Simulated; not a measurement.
**Run report: SnGe7, geometry relaxation (part 2 of 2)**

SnGe7 (Amm2, 16 atoms in the cell); DFT PBEsol, scalar-relativistic, plane waves, PAW, no spin polarisation; cutoff 420 eV, 6×6×6 k-mesh, Gaussian smearing of 0.01 eV. The structure was built on a prototype by a generator; it need not be a known phase.

Geometry of the input (Å; fractional positions):
```
-0.0033  5.7898  5.8016
5.7898  -0.0033  5.8016
5.7865  5.7865  0.0000
Ge 0.0008  0.0008  -0.0008
Ge 0.0008  0.0008  0.4992
Ge 0.0132  0.4955  -0.0043
Ge 0.0132  0.4955  0.4957
Ge 0.4955  0.0132  -0.0043
Ge 0.4955  0.0132  0.4957
Ge 0.4902  0.4902  0.0098
Ge 0.4902  0.4902  0.5098
Ge 0.1258  0.1258  0.1242
Ge 0.1258  0.1258  0.6242
Ge 0.1250  0.6248  0.1251
Ge 0.1250  0.6248  0.6251
Ge 0.6248  0.1250  0.1251
Ge 0.6248  0.1250  0.6251
Sn 0.6248  0.6248  0.1252
Sn 0.6248  0.6248  0.6252
```

## Output, continued
```
  k-point 1: bands = ["-16.7276", "-16.7247", "-16.7112", "-16.7090", "-16.7046", "-16.7008", "-16.6774", "-16.6696", "-16.6548", "-16.6537", "-16.6535", "-16.6476", "-16.6446", "-16.6385", "-16.6383", "-16.6363", "-16.6234", "-16.6211", "-16.6170", "-16.6094", "-16.5977", "-16.5961", "-16.5902", "-16.5882", "-16.5774", "-16.5666", "-16.5647", "-16.5636", "-16.5542", "-16.5476", "-16.5324", "-16.5252", "-16.5246", "-16.5208", "-16.5052", "-16.5018", "-16.4993", "-16.4824", "-16.4734", "-16.4724", "-16.4493", "-16.4432", "-16.4365", "-16.4334", "-16.4318", "-16.4315", "-16.4214", "-16.4204", "-16.4164", "-16.4162", "-16.4155", "-16.4144", "-16.4031", "-16.3960", "-16.3819", "-16.3813", "-16.3695", "-16.3664", "-16.3657", "-16.3525", "-16.3223", "-16.3203", "-16.2932", "-16.2886", "-16.2830", "-16.2812", "-16.2745", "-16.2718", "-16.2527", "-16.2496", "-13.1655", "-13.1647", "-13.1478", "-13.1453", "-13.1398", "-13.1371", "-13.1155", "-13.1085", "-13.1071", "-13.1035", "-4.1527", "-2.5550", "-2.3355", "-2.1959", "-2.0859", "-1.1850", "-1.0034", "-0.8928", "-0.0361", "0.1078", "0.2730", "0.8214", "0.9086", "0.9550", "1.3507", "4.9343", "4.9647", "4.9830", "5.2576", "5.2818", "5.3325", "5.9662", "6.0560", "6.1334", "6.5428", "6.6195", "6.6657", "6.8296", "6.9269", "7.0408", "8.0518", "8.0937", "8.1548", "8.6024", "8.7907", "8.8272", "8.8968", "8.9153", "9.0214", "9.2592", "9.4757", "9.4895", "9.6523", "10.8727", "10.8776", "11.0074", "11.5627", "11.6041", "11.7061", "11.8474", "11.8663", "12.0693", "12.1663", "12.2822", "14.5814"]
  k-point 2: bands = ["-16.7314", "-16.7300", "-16.7095", "-16.7088", "-16.7072", "-16.7032", "-16.6796", "-16.6760", "-16.6561", "-16.6552", "-16.6502", "-16.6493", "-16.6470", "-16.6401", "-16.6314", "-16.6293", "-16.6172", "-16.6138", "-16.6127", "-16.6053", "-16.6007", "-16.5989", "-16.5797", "-16.5766", "-16.5707", "-16.5639", "-16.5614", "-16.5604", "-16.5551", "-16.5498", "-16.5350", "-16.5324", "-16.5323", "-16.5239", "-16.5110", "-16.5071", "-16.5008", "-16.4889", "-16.4762", "-16.4755", "-16.4470", "-16.4417", "-16.4386", "-16.4338", "-16.4322", "-16.4293", "-16.4264", "-16.4204", "-16.4189", "-16.4172", "-16.4155", "-16.4144", "-16.4052", "-16.4015", "-16.3813", "-16.3799", "-16.3633", "-16.3621", "-16.3582", "-16.3522", "-16.3219", "-16.3208", "-16.2923", "-16.2895", "-16.2827", "-16.2816", "-16.2739", "-16.2724", "-16.2524", "-16.2505", "-13.1629", "-13.1627", "-13.1472", "-13.1459", "-13.1414", "-13.1395", "-13.1140", "-13.1100", "-13.1066", "-13.1046", "-3.9151", "-3.0429", "-2.2039", "-2.1137", "-2.0072", "-1.6335", "-1.3857", "-1.2758", "0.5187", "0.5855", "0.6878", "0.9072", "1.1264", "1.1534", "2.3132", "4.5589", "4.5651", "4.6022", "4.8648", "5.0631", "5.1962", "5.4723", "5.5022", "5.5202", "5.5664", "6.2498", "6.2525", "6.3280", "7.1025", "7.1283", "7.7149", "7.7426", "8.3310", "8.7576", "9.1488", "9.1553", "9.1962", "9.5638", "9.6843", "9.8086", "10.6521", "10.6602", "10.7014", "11.3269", "11.3349", "11.6695", "11.7094", "11.7714", "11.8577", "11.8595", "12.3405", "12.9030", "13.0113", "13.1282", "14.1809"]
  k-point 45: bands = ["-16.7284", "-16.7258", "-16.7203", "-16.7159", "-16.7076", "-16.7057", "-16.6941", "-16.6701", "-16.6674", "-16.6618", "-16.6466", "-16.6455", "-16.6443", "-16.6289", "-16.6175", "-16.6170", "-16.6169", "-16.6149", "-16.6080", "-16.5948", "-16.5903", "-16.5818", "-16.5804", "-16.5748", "-16.5725", "-16.5669", "-16.5659", "-16.5581", "-16.5563", "-16.5504", "-16.5371", "-16.5358", "-16.5339", "-16.5237", "-16.5225", "-16.5202", "-16.5013", "-16.5009", "-16.4996", "-16.4835", "-16.4492", "-16.4448", "-16.4345", "-16.4342", "-16.4314", "-16.4295", "-16.4184", "-16.4178", "-16.4172", "-16.4143", "-16.4137", "-16.4102", "-16.3912", "-16.3822", "-16.3769", "-16.3768", "-16.3722", "-16.3687", "-16.3685", "-16.3494", "-16.3225", "-16.3206", "-16.2940", "-16.2885", "-16.2840", "-16.2814", "-16.2749", "-16.2721", "-16.2535", "-16.2505", "-13.1668", "-13.1654", "-13.1478", "-13.1453", "-13.1391", "-13.1362", "-13.1160", "-13.1080", "-13.1072", "-13.1031", "-3.4116", "-3.1666", "-2.5493", "-2.5391", "-2.3484", "-2.1885", "-0.6123", "-0.5073", "-0.5064", "0.0529", "1.6808", "1.7121", "1.8237", "2.0134", "3.3894", "3.6593", "4.3542", "4.3656", "4.4314", "4.4471", "4.4636", "4.5129", "4.5139", "4.5933", "6.0321", "6.0548", "6.3047", "6.4424", "6.5435", "6.5696", "6.9435", "7.1475", "9.0494", "9.1408", "9.6987", "9.7405", "10.1040", "10.2520", "10.6098", "11.1059", "12.1119", "12.1328", "12.1481", "12.1876", "12.5534", "12.5956", "12.6044", "12.6216", "12.7385", "12.7918", "12.8095", "12.8181", "12.9032", "12.9929", "13.0030"]
--- Relaxed structure (3 steps of the walk, 3 accepted, 1 SCFs on fresh bases) ---
  F+E_penalty+E_count = -71447.92715042 eV   max|allowed force component| = 2.218e-3 eV/Å   (the final SCF, on the basis selected at the relaxed cell)
  cell:  # Å, volume = 388.8289 Å³
    - [-0.007441131774540715, 5.787720743328356, 5.803823144514966]
    - [5.787720743328356, -0.007441131774540715, 5.803823144514966]
    - [5.780279611553816, 5.780279611553816, 8.845134190884809e-20]
  atoms:
    - { symbol: Ge, position: [0.0006444155122972866, 0.0006444155122972866, -0.0006444155122972811] }
    - { symbol: Ge, position: [0.0006444155122972866, 0.0006444155122972866, 0.4993555844877027] }
    - { symbol: Ge, position: [0.013069042647533946, 0.4952474779121384, -0.004158260279836179] }
    - { symbol: Ge, position: [0.013069042647533946, 0.4952474779121384, 0.4958417397201636] }
    - { symbol: Ge, position: [0.4952474779121384, 0.013069042647533946, -0.004158260279836179] }
    - { symbol: Ge, position: [0.4952474779121384, 0.013069042647533946, 0.4958417397201636] }
    - { symbol: Ge, position: [0.49002306268596, 0.49002306268596, 0.009976937314039869] }
    - { symbol: Ge, position: [0.49002306268596, 0.49002306268596, 0.5099769373140399] }
    - { symbol: Ge, position: [0.1257851380728169, 0.1257851380728169, 0.12421486192718306] }
    - { symbol: Ge, position: [0.1257851380728169, 0.1257851380728169, 0.6242148619271829] }
    - { symbol: Ge, position: [0.12505353801097682, 0.6249769720287714, 0.12498474498012585] }
    - { symbol: Ge, position: [0.12505353801097674, 0.6249769720287716, 0.6249847449801258] }
    - { symbol: Ge, position: [0.6249769720287714, 0.12505353801097682, 0.12498474498012585] }
    - { symbol: Ge, position: [0.6249769720287716, 0.12505353801097674, 0.6249847449801258] }
    - { symbol: Sn, position: [0.6252003532295046, 0.6252003532295046, 0.12479964677049527] }
    - { symbol: Sn, position: [0.6252003532295046, 0.6252003532295046, 0.6247996467704954] }
```

## Trajectory as extended XYZ (Å, eV, eV/Å), 4 frames, from step=1 to step=4
```
16
Lattice="-0.0033 5.7898 5.8016 5.7898 -0.0033 5.8016 5.7865 5.7865 0.0000" Properties=species:S:1:pos:R:3:forces:R:3 step=1 energy=-71447.92693 pressure_GPa=-0.02
Ge    0.0000    0.0000    0.0092    0.0000   0.0000  -0.0032
Ge    2.8932    2.8932    0.0092    0.0000   0.0000  -0.0032
Ge    2.8436    0.0496    2.9508    0.0065  -0.0065  -0.0141
Ge    5.7369    2.9429    2.9508    0.0065  -0.0065  -0.0141
Ge    0.0496    2.8436    2.9508   -0.0065   0.0065  -0.0141
Ge    2.9429    5.7369    2.9508   -0.0065   0.0065  -0.0141
Ge    2.8932    2.8932    5.6875    0.0000   0.0000  -0.0210
Ge    5.7865    5.7865    5.6875    0.0000   0.0000  -0.0210
Ge    1.4466    1.4466    1.4597    0.0000   0.0000   0.0019
Ge    4.3399    4.3399    1.4597    0.0000   0.0000   0.0019
Ge    4.3412    1.4453    4.3500    0.0013  -0.0013   0.0067
Ge    7.2345    4.3385    4.3500    0.0013  -0.0013   0.0067
Ge    1.4453    4.3412    4.3500   -0.0013   0.0013   0.0067
Ge    4.3385    7.2345    4.3500   -0.0013   0.0013   0.0067
Sn    4.3399    4.3399    7.2498    0.0000   0.0000   0.0371
Sn    7.2331    7.2331    7.2498    0.0000   0.0000   0.0371
16
Lattice="-0.0052 5.7883 5.8020 5.7883 -0.0052 5.8020 5.7830 5.7830 0.0000" Properties=species:S:1:pos:R:3:forces:R:3 step=2 energy=-71447.92711 pressure_GPa=0.02
Ge    0.0000    0.0000    0.0083    0.0000   0.0000  -0.0033
Ge    2.8915    2.8915    0.0083    0.0000   0.0000  -0.0033
Ge    2.8431    0.0484    2.9495   -0.0088   0.0088   0.0047
Ge    5.7346    2.9399    2.9495   -0.0088   0.0088   0.0047
Ge    0.0484    2.8431    2.9495    0.0088  -0.0088   0.0047
Ge    2.9399    5.7346    2.9495    0.0088  -0.0088   0.0047
Ge    2.8915    2.8915    5.6869    0.0000   0.0000  -0.0016
Ge    5.7830    5.7830    5.6869    0.0000   0.0000  -0.0016
Ge    1.4458    1.4458    1.4596    0.0000   0.0000   0.0005
Ge    4.3373    4.3373    1.4596    0.0000   0.0000   0.0005
Ge    4.3398    1.4433    4.3505   -0.0009   0.0009   0.0074
Ge    7.2313    4.3348    4.3505   -0.0009   0.0009   0.0074
Ge    1.4433    4.3398    4.3505    0.0009  -0.0009   0.0074
Ge    4.3348    7.2313    4.3505    0.0009  -0.0009   0.0074
Sn    4.3373    4.3373    7.2553    0.0000   0.0000  -0.0198
Sn    7.2288    7.2288    7.2553    0.0000   0.0000  -0.0198
16
Lattice="-0.0074 5.7877 5.8038 5.7877 -0.0074 5.8038 5.7803 5.7803 0.0000" Properties=species:S:1:pos:R:3:forces:R:3 step=3 energy=-71447.92718 pressure_GPa=0.01
Ge    0.0000    0.0000    0.0075    0.0000   0.0000   0.0013
Ge    2.8901    2.8901    0.0075    0.0000   0.0000   0.0013
Ge    2.8422    0.0479    2.9502   -0.0014   0.0014   0.0010
Ge    5.7324    2.9381    2.9502   -0.0014   0.0014   0.0010
Ge    0.0479    2.8422    2.9502    0.0014  -0.0014   0.0010
Ge    2.9381    5.7324    2.9502    0.0014  -0.0014   0.0010
Ge    2.8901    2.8901    5.6880    0.0000   0.0000  -0.0022
Ge    5.7803    5.7803    5.6880    0.0000   0.0000  -0.0022
Ge    1.4451    1.4451    1.4601    0.0000   0.0000   0.0022
Ge    4.3352    4.3352    1.4601    0.0000   0.0000   0.0022
Ge    4.3387    1.4416    4.3530   -0.0004   0.0004  -0.0021
Ge    7.2288    4.3317    4.3530   -0.0004   0.0004  -0.0021
Ge    1.4416    4.3387    4.3530    0.0004  -0.0004  -0.0021
Ge    4.3317    7.2288    4.3530    0.0004  -0.0004  -0.0021
Sn    4.3352    4.3352    7.2571    0.0000   0.0000   0.0010
Sn    7.2253    7.2253    7.2571    0.0000   0.0000   0.0010
16
Lattice="-0.0074 5.7877 5.8038 5.7877 -0.0074 5.8038 5.7803 5.7803 0.0000" Properties=species:S:1:pos:R:3:forces:R:3 step=4 energy=-71447.92715 pressure_GPa=0.01
Ge    0.0000    0.0000    0.0075    0.0000   0.0000   0.0013
Ge    2.8901    2.8901    0.0075    0.0000   0.0000   0.0013
Ge    2.8422    0.0479    2.9502   -0.0014   0.0014   0.0010
Ge    5.7324    2.9381    2.9502   -0.0014   0.0014   0.0010
Ge    0.0479    2.8422    2.9502    0.0014  -0.0014   0.0010
Ge    2.9381    5.7324    2.9502    0.0014  -0.0014   0.0010
Ge    2.8901    2.8901    5.6880    0.0000   0.0000  -0.0022
Ge    5.7803    5.7803    5.6880    0.0000   0.0000  -0.0022
Ge    1.4451    1.4451    1.4601    0.0000   0.0000   0.0022
Ge    4.3352    4.3352    1.4601    0.0000   0.0000   0.0022
Ge    4.3387    1.4416    4.3530   -0.0004   0.0004  -0.0021
Ge    7.2288    4.3317    4.3530   -0.0004   0.0004  -0.0021
Ge    1.4416    4.3387    4.3530    0.0004  -0.0004  -0.0021
Ge    4.3317    7.2288    4.3530    0.0004  -0.0004  -0.0021
Sn    4.3352    4.3352    7.2571    0.0000   0.0000   0.0010
Sn    7.2253    7.2253    7.2571    0.0000   0.0000   0.0010
```

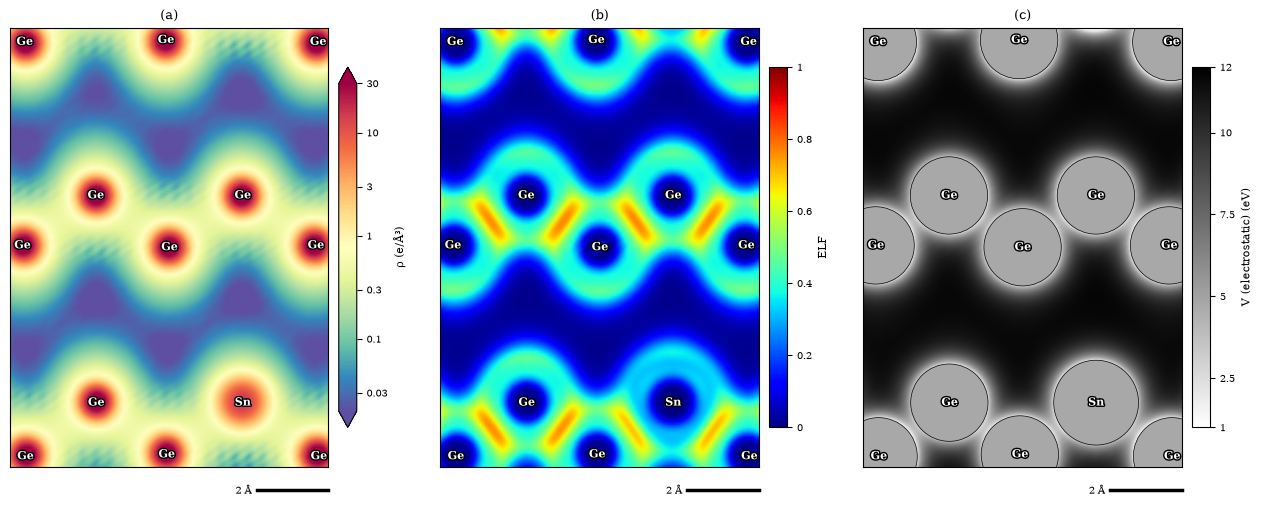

(a) valence electron density; (b) ELF; (c) electrostatic potential energy of an electron on the (011̄) plane of the calculation cell. Grey discs, where drawn, cover atomic cores. Atoms in the plane: Ge and Sn. Sn–Ge (2.58 Å): the density is about 0.46 e/Å³ at the midpoint; the ELF peaks at about 0.70 between the atoms. Away from the nuclei the density in this plane falls to 0.01 e/Å³ at its lowest. Outside the cores the potential energy rises away from the atoms and is highest about 2.5 Å from the nearest atoms; outside the discs it spans about 10 eV, and its zero is arbitrary. The plotted fields are those of the smooth pseudo-waves, so they aren't physical inside the PAW spheres.

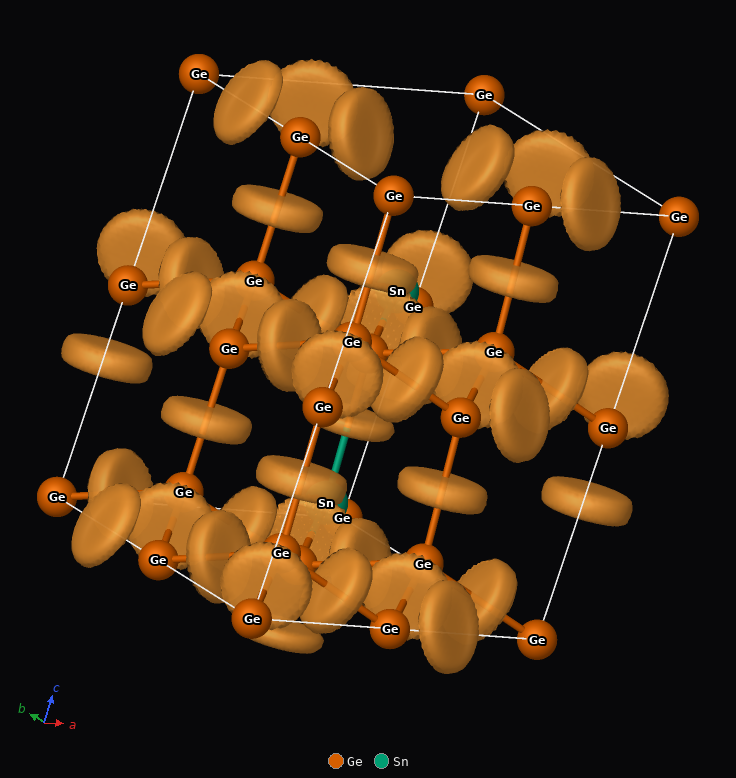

Isosurface of the ELF at 0.6 (orange), seen at an oblique angle. Only the valence region is drawn (cores and ρ < 0.01 e/Å³ removed). Sticks mark near contacts. The outline is the calculation cell. Along the contacts the grid gives the following. Sn–Ge (2.58 Å): the ELF peaks at about 0.70 between the atoms.

## Summary

```json
{"quantity": "outcome", "value": "converged"}
{"quantity": "space group (tolerance 0.01 Å)", "value": "Amm2 (38)"}
{"quantity": "electrons treated", "value": "224"}
{"quantity": "free energy", "value": "−71447.9272 eV"}
{"quantity": "Fermi energy", "value": "8.155 eV"}
{"quantity": "gap on the k-point mesh", "value": "none (metallic)"}
{"quantity": "pressure", "value": "0.01 GPa"}
{"quantity": "final volume", "value": "388.83 Å³"}
{"quantity": "largest force (length of the vector) at the end", "value": "0.002 eV/Å"}
{"quantity": "final cell", "value": "a = 8.196 Å, b = 8.196 Å, c = 8.175 Å, α = 60.09°, β = 60.09°, γ = 59.99°"}
{"quantity": "wall time", "value": "6.1 min (CPU time 24 min)"}
{"quantity": "peak memory", "value": "2.5 GiB"}
```
